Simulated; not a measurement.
**RbGdS2: single-point calculation (part 4 of 4)**

RbGdS2 (slab, 8 atoms in the cell); DFT PBE, scalar-relativistic, plane waves, PAW, spin-polarised; cutoff 420 eV, 9×9×1 k-mesh, Gaussian smearing of 0.05 eV, collinear spins. It belongs to a series of runs on one base structure; here: (0 0 1) slab cut from the bulk.

Geometry of the input (Å; fractional positions):
```
4.1317  0.0000  0.0000
-2.0659  3.5782  0.0000
0.0000  0.0000  28.8674
S  0.6667  0.3333  0.2598
Rb 0.3333  0.6667  0.3415
S  0.0000  0.0000  0.4231
Gd 0.6667  0.3333  0.4744
S  0.3333  0.6667  0.5256
Rb 0.0000  0.0000  0.6073
S  0.6667  0.3333  0.6889
Gd 0.3333  0.6667  0.7402
```

Output, continued:
```
  k-point 2 ↑: bands = ["-44.3169", "-43.2740", "-26.0407", "-24.6313", "-21.8609", "-21.8309", "-21.7833", "-20.7430", "-20.6824", "-20.6149", "-11.6891", "-10.7371", "-10.2159", "-10.0967", "-10.0666", "-9.7114", "-9.0150", "-8.6583", "-8.6514", "-7.9710", "-3.4283", "-3.4072", "-3.4030", "-3.3540", "-3.3146", "-3.2841", "-3.1247", "-2.8327", "-2.8130", "-2.8001", "-2.7798", "-2.7699", "-2.7612", "-2.7388", "-2.5739", "-2.3648", "-1.7515", "-1.7355", "-1.4786", "-0.9928", "-0.5940", "0.1775", "0.2707", "0.7876", "1.3281", "1.8056", "1.8647", "2.4038", "2.6895", "2.9801", "3.4030", "3.9313", "4.5843", "4.6461", "4.7694", "4.9387"]
  k-point 11 ↓: bands = ["-41.2187", "-40.2146", "-26.0109", "-24.6100", "-19.6048", "-19.5825", "-19.5421", "-18.5768", "-18.5737", "-18.5132", "-11.4338", "-10.6042", "-10.2340", "-10.0758", "-9.9626", "-9.8710", "-9.6677", "-8.8204", "-8.7554", "-8.6789", "-2.5326", "-2.3329", "-1.9662", "-1.5980", "-1.4206", "-1.2080", "-0.7433", "-0.4724", "-0.3731", "0.0482", "0.1408", "0.8634", "1.6219", "1.7022", "1.7185", "1.7257", "1.7328", "1.8119", "1.8582", "2.4140", "2.4155", "2.4204", "2.4363", "2.4784", "2.4840", "2.5045", "2.5443", "2.7765", "3.8296", "4.6422", "4.7839", "4.9201", "5.4883", "5.5413", "6.0382", "6.6469"]
--- Löwdin populations: 8 sites ---
  site symbol       q [e]    m [muB]
     0      S      6.3473    -1.4423
     1     Rb      8.2693     0.0084
     2      S      6.6150    -0.0013
     3     Gd     17.3578     6.9918
     4      S      6.6588     0.0015
     5     Rb      8.2543     0.0023
     6      S      6.6259     0.0064
     7     Gd     17.5110     7.5231
  spilling = 0.004623 (of n_electrons = 78.000000)
```

File populations.tsv:
```
# site	symbol	l	j	q_up	q_dn
# orbitals = lowdin
# n_electrons = 78.000000
# spilling = 0.004623
# projection_atom_Gd: [Kr 4d10] 4f7 5s2 5p6 5d1 6s2
0	S	0_3S	-	0.967965	0.971933
0	S	1_3P	-	1.484539	2.922895
1	Rb	0_4S	-	0.984722	0.984857
1	Rb	0_5S	-	0.167596	0.155497
1	Rb	1_4P	-	2.986510	2.990086
2	S	0_3S	-	0.861002	0.860611
2	S	1_3P	-	2.445847	2.447555
3	Gd	0_5S	-	0.989418	0.991248
3	Gd	0_6S	-	0.237513	0.223333
3	Gd	1_5P	-	2.996029	2.992895
3	Gd	2_5D	-	0.955391	0.840998
3	Gd	3_4F	-	6.996425	0.134507
4	S	0_3S	-	0.859173	0.858745
4	S	1_3P	-	2.471019	2.469898
5	Rb	0_4S	-	0.983877	0.983529
5	Rb	0_5S	-	0.156071	0.154354
5	Rb	1_4P	-	2.988369	2.988102
6	S	0_3S	-	0.877488	0.867040
6	S	1_3P	-	2.438699	2.442714
7	Gd	0_5S	-	0.994189	0.994676
7	Gd	0_6S	-	0.458528	0.257911
7	Gd	1_5P	-	2.995528	2.987613
7	Gd	2_5D	-	1.072816	0.466537
7	Gd	3_4F	-	6.995948	0.287222
```

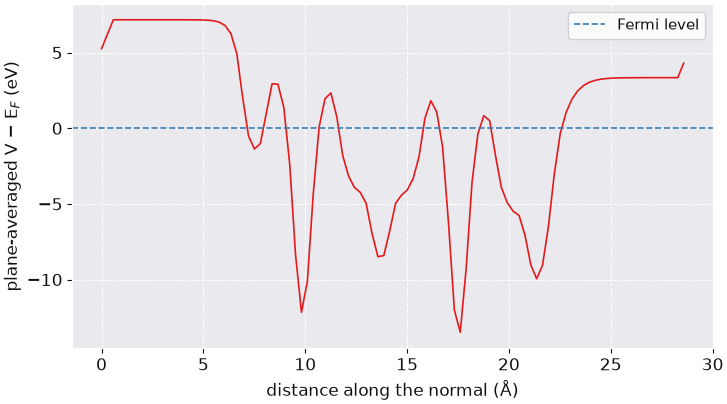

*Plane average of the electrostatic potential energy of an electron across the cell, from the Fermi level.*

The vacuum level lies 3.34 eV above the Fermi level on the upper side and 7.17 eV on the lower.

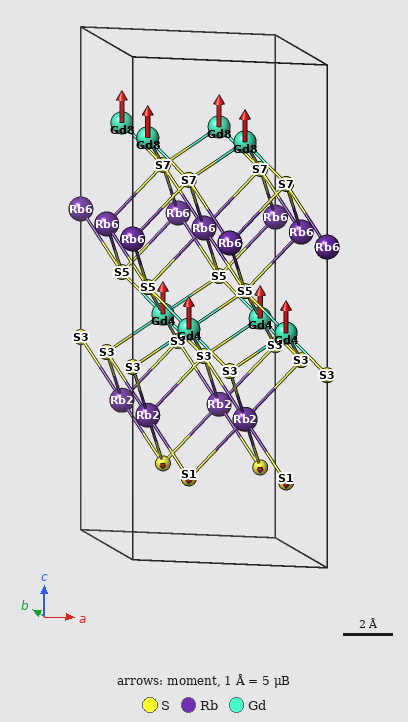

*Magnetic moments of the sites as red arrows (ball-and-stick view of the 2 × 2 repeat of the cell, with the vacuum cut short, seen slightly off an axis; atoms are numbered from 1 in the order of the input); small moments hardly show. The run is collinear, so the axis drawn is arbitrary.*

Site moments: Gd4 (6.90 μB); Gd8 (6.87 μB); S1 (−1.26 μB). They are counted near the atoms and needn't add up to the moment of the cell.

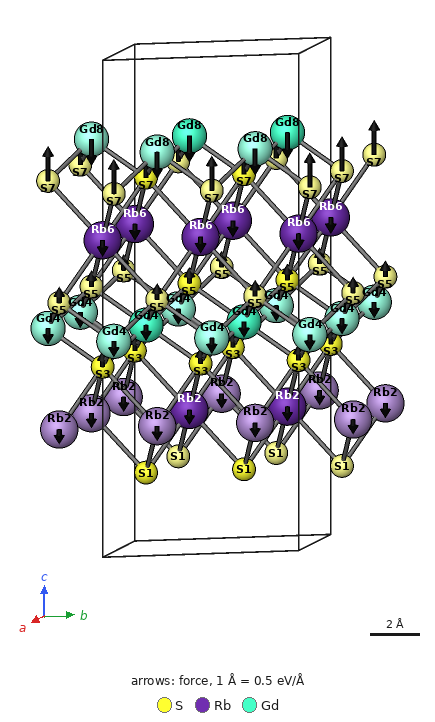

*Forces on the atoms as black arrows (ball-and-stick view of the 1 × 2 repeat of the cell, with the vacuum cut short, seen slightly off an axis; neighbours outside the cell are drawn fainter; atoms are numbered from 1 in the order of the input).*

The largest act on S7 (0.73 eV/Å); Gd8 (0.56 eV/Å); Rb6 (0.35 eV/Å); S3, S5 (0.35 eV/Å), among others. The geometry is not a stationary point of this energy.

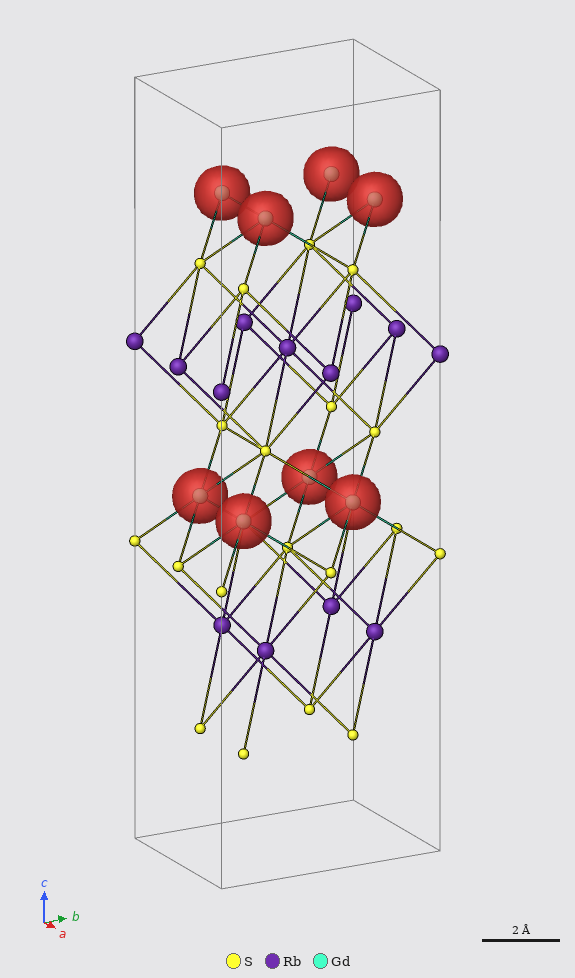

*Isosurfaces of the spin density at +0.8 (red) and −0.8 e/Å³ (blue), seen slightly off an axis. Sticks mark near contacts.*

The cell of the calculation (8 atoms) carries 13.2 μB net. Only one sign reaches the isovalue. The fields are those of the smooth PAW valence density.

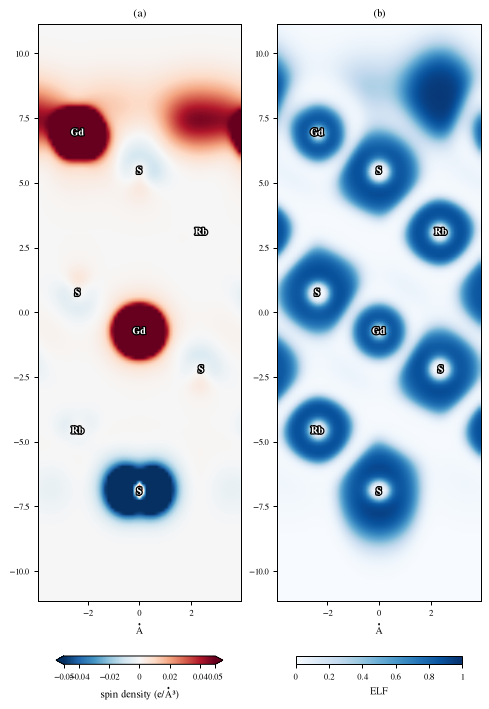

*(a) magnetisation density (up minus down); (b) ELF on the (110) plane of the calculation cell, a cut from vacuum to vacuum.*

Gd–S (2.81 Å): the ELF peaks at about 0.85 in the valence shell of S, 0.8 Å from its nucleus, and drops to about 0.15 between the two atoms (a polar contact without a shared pair, in a metal). Rb–S (3.35 Å): the ELF is about 0.05 at the midpoint (a polar contact without a shared pair, in a metal). The strong features right at Rb and Gd lie inside the PAW spheres (semicore, d or f shells) and say nothing about bonding. The cell of the calculation (8 atoms) carries 13.2 μB net.

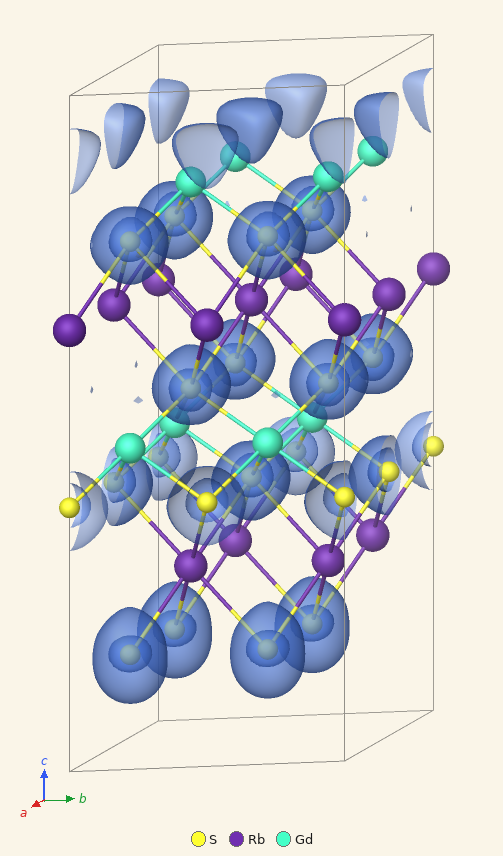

*Isosurface of the ELF at 0.8 (blue), seen slightly off an axis. Only the valence region is drawn (cores and ρ < 0.01 e/Å³ removed). Sticks mark near contacts.*

Values along the shortest contacts: Gd–S (2.81 Å): the ELF peaks at about 0.85 in the valence shell of S, 0.8 Å from its nucleus, and drops to about 0.15 between the two atoms (no shared pair; the contact is polar). Rb–S (3.35 Å): the ELF is about 0.05 at the midpoint (a polar contact without a shared pair, in a metal).

Summary:

```tsv
quantity	value
outcome	converged
electrons treated	78
free energy	−28816.3995 eV
work function, top face	3.34 eV
work function, bottom face	7.17 eV
Fermi energy	1.550 eV
gap on the k-point mesh	none (metallic)
net moment of the cell	13.21 μB
integrated absolute moment	16.17 μB
work function (upper face)	3.34 eV
largest force (length of the vector)	0.735 eV/Å
wall time	9.7 min (CPU time 19 min)
peak memory	1.6 GiB
```

Notes:

The electronic state found may not be the lowest one. Notes on the run: the exchange-correlation potential is rough where the density is thin.

Hardware: 2 threads of Intel Xeon Platinum 8259CL (Skylake/Cascade Lake). The host was shared, and the program was a development build.
